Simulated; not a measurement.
# Geometry relaxation, with input and output: CoSi (part 1 of 2)

- system: CoSi (2 atoms in the cell)
- method: DFT, LDA, PAW with the program's default frozen-core files, scalar-relativistic, no spin polarisation

The structure was built on a prototype by a generator; it need not be a known phase. It belongs to a series of runs on one base structure; here: cell relaxed at zero pressure.

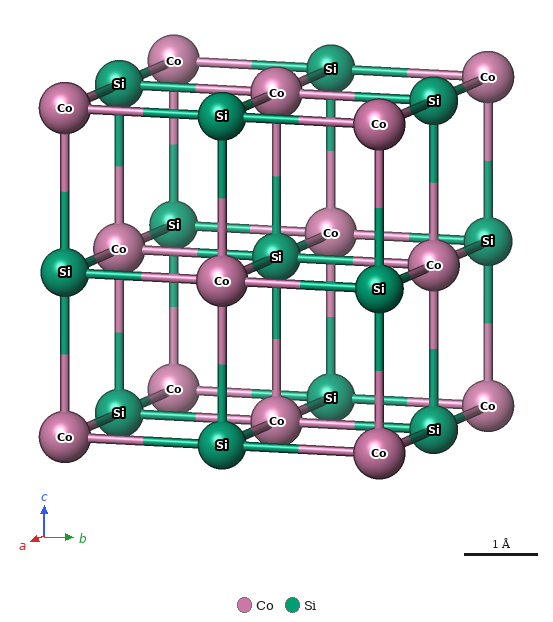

Figure 1. The structure as given in the input (ball-and-stick view of the cell 4 times as large as that of the calculation, set on its symmetry axes, seen slightly off an axis).

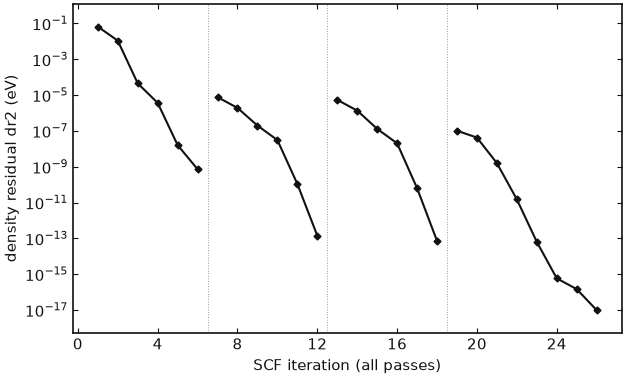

Figure 2. Convergence of the self-consistent field: density residual dr2 against the SCF iteration. The dotted lines part the SCF passes of the relaxation: geometry steps, rejected trials and re-solves on a re-selected basis. The passes take 6, 6, 6 and 8 iterations.

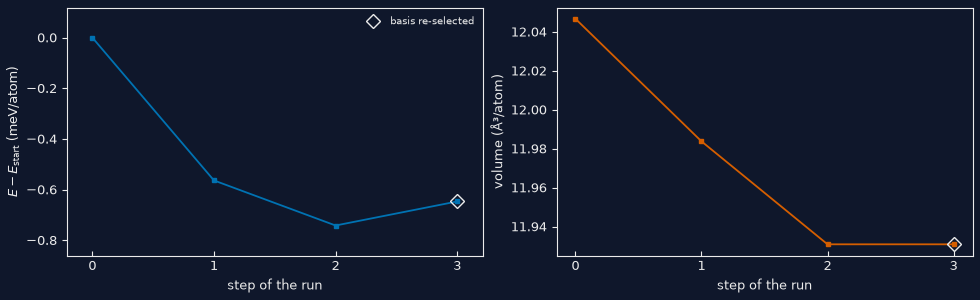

Figure 3. Progress of the relaxation, step by step (the first geometry is step 0 here and step 1 in the log). No atom moves by more than 0.005 Å relative to the cell. The volume changes by −1.0 %, with a = b = c 4.585 → 4.570 Å (−0.3 %). Among the contacts that change: Co1–Si2 2.292 → 2.285 Å. The space group stays Fm-3m (No. 225). The energy falls by 0.7 meV per atom in 2 geometry steps. All forces vanish by symmetry, so only the cell relaxes. Pressure: −1.78 GPa at the start and 0.00 GPa at the end. A last SCF at the same geometry on a re-selected plane-wave basis shifts the energy by +0.1 meV per atom. (Atoms are counted from 1 in the order of the input.)

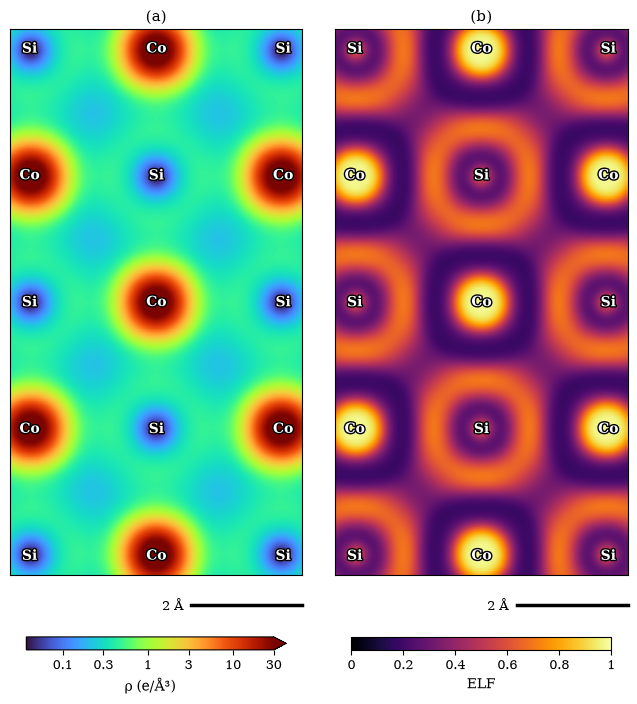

Figure 4. (a) valence charge density (pseudo); (b) ELF on the (001) plane of the conventional cell. The section cuts through Co and Si sites. Co–Si (2.29 Å): the density is about 0.47 e/Å³ at the midpoint; the ELF is about 0.45 at the midpoint. Away from the nuclei the density in this plane falls to 0.22 e/Å³ at its lowest. The strong features right at Co lie inside the PAW spheres (semicore, d or f shells) and say nothing about bonding. The plotted fields are those of the smooth pseudo-waves, so they aren't physical inside the PAW spheres.

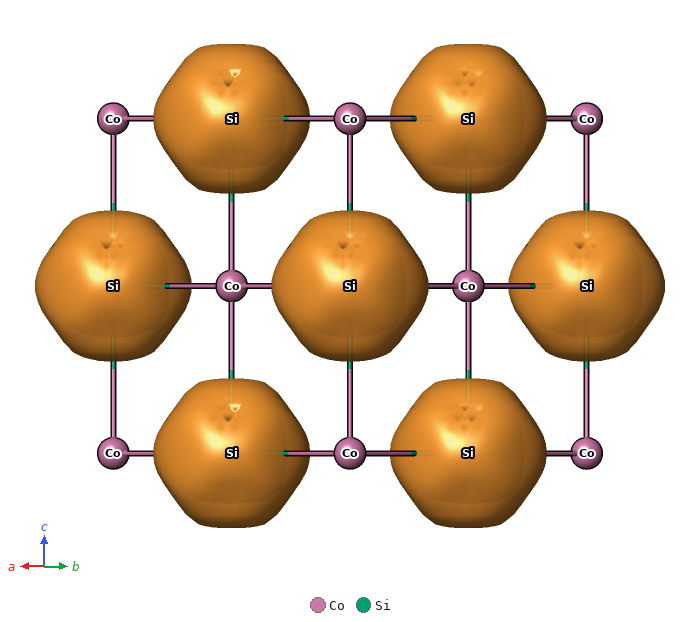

Figure 5. Isosurface of the ELF at 0.6 (orange), seen along [110]. Core shells and regions of very low density are left out. Sticks mark near contacts. The outline is the cell set on symmetry axes. Values along some short contacts: Co–Si (2.29 Å): the ELF is about 0.45 at the midpoint.

The input that produced these results follows, with the program's output.

Input
```yaml
crystal:
  lattice:
    - [0.0, 2.2923918786, 2.2923918786]
    - [2.2923918786, 0.0, 2.2923918786]
    - [2.2923918786, 2.2923918786, 0.0]
  atoms:
    - { symbol: Co, position: [0.0, 0.0, 0.0] }
    - { symbol: Si, position: [0.5, 0.5, 0.5] }
kpoints:
  mp_grid: { grid: [14, 14, 14] }
scf:
  occupations: { method: fermi_dirac, width: 0.1 }
hamiltonian:
  xc: lda
  pseudopotentials: { kind: paw }
output:
  forces: true
  stress: true
  write_density: true
  write_potential: true
  elf: true
  volumetric_format: npy
relax:
  f_tol: 0.005
  max_steps: 40
  cell: {}
```

Launch command:
```bash
dft run input.yaml --threads 1 --pin off --max-ram 2048MiB --backend cpu --events-out ev --progress --plain --runs-dir out
```

Log
```
Engine: dft, x86_64-unknown-linux-gnu
Pseudopotentials: kind: paw
Pseudopotential: Co, paw, valence charge 17, recommended cutoff 420 eV (normal), Co.paw
Pseudopotential: Si, paw, valence charge 4, recommended cutoff 420 eV (normal), Si.paw
Functional definition: SPW92
  exchange = slater_x
  correlation = pw_c
Crystal: 2 atoms, lattice volume = 24.093 Å³
Basis set: ecut = 420 eV, 459 PW (Γ)
Bands: 15, of which v1, the nominal top of the filled ones, is band 11 counted from 1 (10 counted from 0)
Symmetry: 48 space group operations
Space group: Fm-3m (ITA 225), of the structure as read, at distance tolerance 2.9e-5 Å
k-points: 104 of 2744
Non-local potential: Co, projectors of the file, l = 0: 3, l = 1: 2, l = 2: 3, l = 3: 1
Non-local potential: Si, projectors of the file, l = 0: 2, l = 1: 2, l = 2: 2
PAW form: soft (Blöchl's): semilocal exchange-correlation on the pseudo side does not see the compensation charge
PAW frozen core: Co, regenerated for the run's functional, and the local potential with it (the file was generated under x = pbe(κ = 0.804, μ = 0.2195149727645171), c = pbe(β = 0.06672455060314922))
PAW frozen core: Si, regenerated for the run's functional, and the local potential with it (the file was generated under x = pbe(κ = 0.804, μ = 0.2195149727645171), c = pbe(β = 0.06672455060314922))
PAW one-centre angular grid: Co, 590 points (default); XC on 64 Gauss nodes
PAW one-centre angular grid: Si, 110 points (default); XC on 64 Gauss nodes
Initial density: superposition of atomic densities (neutral atoms: chi_scale 0, normalization atom), corrected by the library's trained network
Initial wavefunctions: pseudopotential atomic-orbital guess
Functional: x = slater, c = lda
SCF iter   1: F=—  HF=-5671.459648 eV  |F-HF|=—  |Δ(HF+E_count)|=         —  Δρ=2.38e-2  dr2=6.66e-2  ethr=1.77e-3  ⟨swp⟩=4.9  Hψ=8031  notcnv=0
preconditioner: auto → none  [metal: Δε(μ)=0.036 eV  Ē_g=8.617 eV  σ=0.100 eV  W_gap=0.09  n_scr=8 (ndim 8)  ℏωp=27.3 eV  f_vac=0.000  D(μ)=1.48/eV (n_scr^D=14)  sad-step TF]
SCF iter   2: F=—  HF=-5671.452109 eV  |F-HF|=—  |Δ(HF+E_count)|=   7.54e-3  Δρ=9.64e-3  dr2=1.09e-2  ethr=3.17e-4  ⟨swp⟩=2.0  Hψ=2715  notcnv=0  defer=8
SCF iter   3: F=—  HF=-5671.450896 eV  |F-HF|=—  |Δ(HF+E_count)|=   1.21e-3  Δρ=7.45e-4  dr2=4.52e-5  ethr=5.20e-5  ⟨swp⟩=1.1  Hψ=1673  notcnv=0  defer=8
SCF iter   4: F=—  HF=-5671.450890 eV  |F-HF|=—  |Δ(HF+E_count)|=   5.59e-6  Δρ=1.98e-4  dr2=3.65e-6  ethr=2.15e-7  ⟨swp⟩=2.0  Hψ=2581  notcnv=0  defer=8
iter 5 did not close the SCF: its close was put off for the readings that it lacked (scf_convergence_deferred on its scf_iter line)
SCF iter   5: F=-5671.450890 eV  HF=-5671.450890 eV  |F-HF|=5.94e-9  |Δ(HF+E_count)|=   2.26e-7  Δρ=1.18e-5  dr2=1.61e-8  ethr=1.74e-8  ⟨swp⟩=1.6  Hψ=1826  notcnv=0  defer=8
SCF iter   6: F=-5671.450890 eV  HF=-5671.450890 eV  |F-HF|=8.32e-10  |Δ(HF+E_count)|=   7.08e-9  Δρ=1.82e-6  dr2=7.24e-10  ethr=7.68e-11  ⟨swp⟩=5.2  Hψ=8726  notcnv=0
SCF 1 converged in 6 iterations: F = -5671.450890 eV  dr2 = 7.24e-10
  greatest PAW one-centre occupation: 1.002 electrons in one spin orbital (limit 2), on the Co atom at site 0 (counted from 0), in its partial waves of l = 1
relax step   1: F+E_penalty+E_count = -5671.45089006 eV  Δ(F+E_penalty+E_count) = +0.000e0 eV  max|allowed force component| = 2.958e-31 eV/Å  Δτ_max = 0.0000 Å  P = -1.782 GPa  Ω = 24.093 Å³  (6 SCF iters, dr2 threshold 1.00e-7 eV, accepted)
Crystal: 2 atoms, lattice volume = 23.967 Å³
Initial density: handed on by an earlier stage of this run
Initial wavefunctions: those handed on with the density
iter 1 solved again at ethr=3.92e-8 eV; its pass at ethr=3.10e-3 eV (dr2=8.23e-6 eV) is discarded
SCF iter   1: F=—  HF=-5671.452021 eV  |F-HF|=—  |Δ(HF+E_count)|=         —  Δρ=2.49e-4  dr2=7.71e-6  ethr=3.92e-8  ⟨swp⟩=3.3  Hψ=10242  notcnv=0
preconditioner: auto → none  [metal: Δε(μ)=0.031 eV  Ē_g=8.682 eV  σ=0.100 eV  W_gap=0.08  n_scr=8 (ndim 8)  ℏωp=27.3 eV  f_vac=0.000  D(μ)=1.40/eV (n_scr^D=14)]
SCF iter   2: F=—  HF=-5671.452018 eV  |F-HF|=—  |Δ(HF+E_count)|=   2.20e-6  Δρ=1.15e-4  dr2=1.92e-6  ethr=3.67e-8  ⟨swp⟩=2.1  Hψ=2659  notcnv=0
SCF iter   3: F=—  HF=-5671.452018 eV  |F-HF|=—  |Δ(HF+E_count)|=   7.04e-9  Δρ=3.41e-5  dr2=1.99e-7  ethr=9.14e-9  ⟨swp⟩=2.0  Hψ=2166  notcnv=0
iter 4 did not close the SCF: its close was put off for the readings that it lacked (scf_convergence_deferred on its scf_iter line)
SCF iter   4: F=-5671.452018 eV  HF=-5671.452018 eV  |F-HF|=3.40e-8  |Δ(HF+E_count)|=   5.79e-8  Δρ=1.61e-5  dr2=3.07e-8  ethr=9.46e-10  ⟨swp⟩=2.0  Hψ=2660  notcnv=0
iter 5 did not close the SCF: its close was put off for the readings that it lacked (scf_convergence_deferred on its scf_iter line)
SCF iter   5: F=-5671.452018 eV  HF=-5671.452018 eV  |F-HF|=6.64e-11  |Δ(HF+E_count)|=   5.95e-9  Δρ=9.08e-7  dr2=1.09e-10  ethr=1.46e-10  ⟨swp⟩=2.4  Hψ=2219  notcnv=0
SCF iter   6: F=-5671.452018 eV  HF=-5671.452018 eV  |F-HF|=0.00e0  |Δ(HF+E_count)|=  2.73e-12  Δρ=5.53e-8  dr2=1.41e-13  ethr=1.00e-12  ⟨swp⟩=4.6  Hψ=7106  notcnv=0
SCF 2 converged in 6 iterations: F = -5671.452018 eV  dr2 = 1.41e-13
relax step   2: F+E_penalty+E_count = -5671.45201845 eV  Δ(F+E_penalty+E_count) = -1.128e-3 eV  max|allowed force component| = 1.150e-31 eV/Å  Δτ_max = 0.0000 Å  P = -0.818 GPa  Ω = 23.967 Å³  energy of the carried Pulay correction = +1.053e-4 eV  (6 SCF iters, dr2 threshold 2.00e-7 eV, accepted)
Crystal: 2 atoms, lattice volume = 23.862 Å³
iter 1 solved again at ethr=2.86e-8 eV; its pass at ethr=3.10e-3 eV (dr2=6.00e-6 eV) is discarded
```

Timing: the run behind this (2 atoms in its input) took 7.2 s of wall time on one thread of Intel Xeon Platinum 8488C (Sapphire Rapids), with a peak memory of 0.39 GiB. The host was shared, and the program was a development build.
